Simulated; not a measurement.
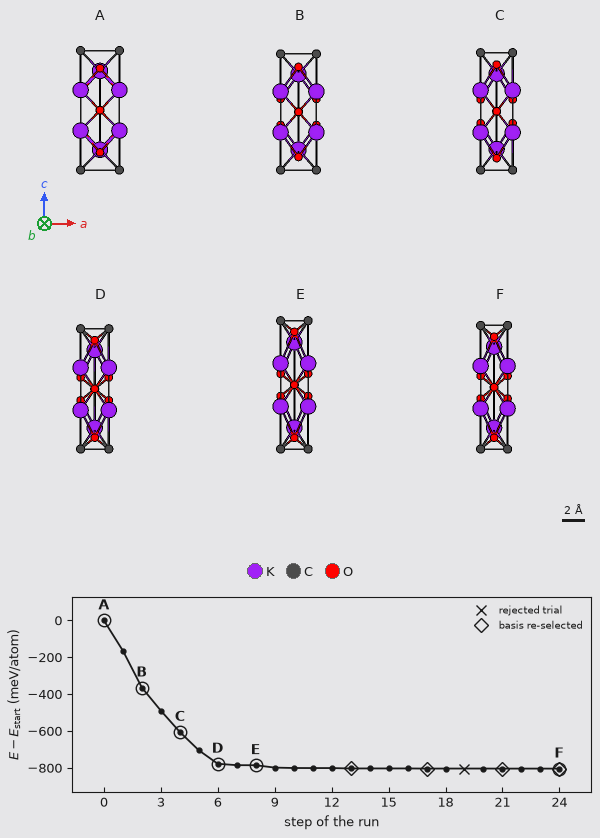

Frames of a relaxation of crystalline K₂CO₃ (built on the Li2TiO3-71 type type), marked on the history of the run. A ball-and-stick model of the conventional cell (2 times the calculation's cell), seen along the b axis. Lengths and directions refer to the drawn axes.

These are results of DFT, PBEsol, plane waves, PAW, not measurements. Settings: plane-wave cutoff 420 eV; k-point mesh 8 × 8 × 8; occupations fermi dirac; smearing width 0.03 eV; no spin polarisation; cell and atoms relaxed; force threshold 0.01 eV/Å; at most 120 steps.

**Describe the path.**

The largest moves relative to the cell, 0.63 Å, are those of O atoms. Largest moves by element: O 0.63 Å, K 0.02 Å. C stays in place. The volume changes by −21.0 %, with a 3.540 → 2.460 Å (−30.5 %), b 4.789 → 5.263 Å (+9.9 %), c 10.897 → 11.275 Å (+3.5 %). Near-neighbour distances that change, for instance: K–K 3.540 → 2.460 Å, C–O 2.392 → 1.607 Å, K–O 2.407 → 2.783 Å, K–O 2.661 → 2.933 Å. Among the angles between lasting bonds that change: O–K–O 94.6° → 122.8°, O–K–O 168.4° → 142.0°, K–O–K 168.4° → 142.0°. The space group stays Immm (No. 71). Over 19 accepted moves (24 points after the start) the energy falls by 804 meV per atom. Largest force component: 1.7 eV/Å at the start, 0.0026 eV/Å at the end. Pressure: −6.16 GPa at the start and 0.01 GPa at the end. The line search rejected the trial step at point 19 of the run, counted from 0. The SCF was repeated 4 times at an unchanged geometry on a basis and grid sized afresh for the cell, which shifted the energy by 2.2 meV per atom at most. The run took 2 min on 2 threads of Arm Neoverse V1 (shared host), peak memory 0.48 GiB. From step 0 to 2: O atoms move most (0.37 Å), volume −11.2 %, energy −364 meV per atom. From step 2 to 4: O atoms move most (0.12 Å), volume −9.0 %, energy −241 meV per atom. From step 4 to 6: O atoms move most (0.07 Å), volume −8.2 %, energy −172 meV per atom. From step 6 to 8: K atoms move most (0.10 Å), volume +10.1 %, energy −7.9 meV per atom. From step 8 to 24: O atoms move most (0.05 Å), volume −3.3 %, energy −18.4 meV per atom.

```tsv
step	E − E(0), meV/atom	largest force component, eV/Å	pressure, GPa	volume, Å³/atom	note
0	0.00	1.7188	-6.16	15.392	
1	-164.12	1.9040	-6.33	14.510	
2	-364.07	1.1496	-6.90	13.671	
3	-489.23	0.3617	-5.33	13.002	
4	-604.91	0.1308	-4.42	12.443	
5	-704.10	0.4779	-2.99	11.908	
6	-777.33	0.1716	0.82	11.417	
7	-784.91	1.1486	2.32	11.637	
8	-785.24	1.1139	-2.80	12.576	
9	-798.05	0.1823	-0.05	12.048	
10	-800.29	0.0724	-0.35	11.960	
11	-800.58	0.0248	-0.01	11.919	
12	-800.61	0.0032	0.02	11.914	
13	-802.79	0.0052	0.23	11.914	same geometry, new basis
14	-802.64	0.0334	-0.09	12.047	
15	-802.68	0.0074	-0.02	12.049	
16	-802.65	0.0037	0.00	12.057	
17	-803.42	0.0038	0.10	12.057	same geometry, new basis
18	-803.24	0.0218	0.08	12.122	
19	-803.11	0.0227	-0.10	12.150	rejected
20	-803.18	0.0016	0.00	12.135	
21	-803.60	0.0015	0.03	12.135	same geometry, new basis
22	-803.47	0.0032	0.07	12.166	
23	-803.50	0.0026	0.00	12.163	
24	-803.63	0.0026	0.01	12.163	same geometry, new basis
```
